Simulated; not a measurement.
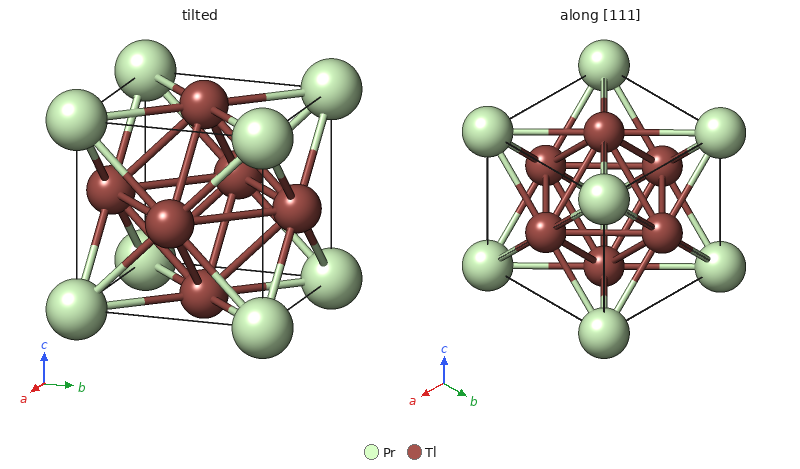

The crystal in a ball-and-stick representation, seen slightly off an axis and along [111]. The wireframe shows the unit cell.

- The formula is PrTl₃.
- Strictly the space group is P4/mmm (No. 123, within 0.01 Å). It is a distorted form of a primitive cubic structure, space group Pm-3m (No. 221) within 0.25 Å: Cu₃Au (L1₂) type.
- In the cell are 1 Pr, 3 Tl, which makes 1 formula unit.
- About every Pr there are twelve Tl in a cuboctahedral arrangement. About every Tl there are eight Tl and four Pr in a cuboctahedral arrangement.
- The bonds build a three-dimensional framework.

The structure comes from a structure type known for this compound. The cell was then strained or its atoms displaced on purpose. It went into a calculation with the program.

Cost: the PBEsol single point behind this (4 atoms in its input) took 12 s of wall time on 4 threads (processor not recorded). The program was a development build.
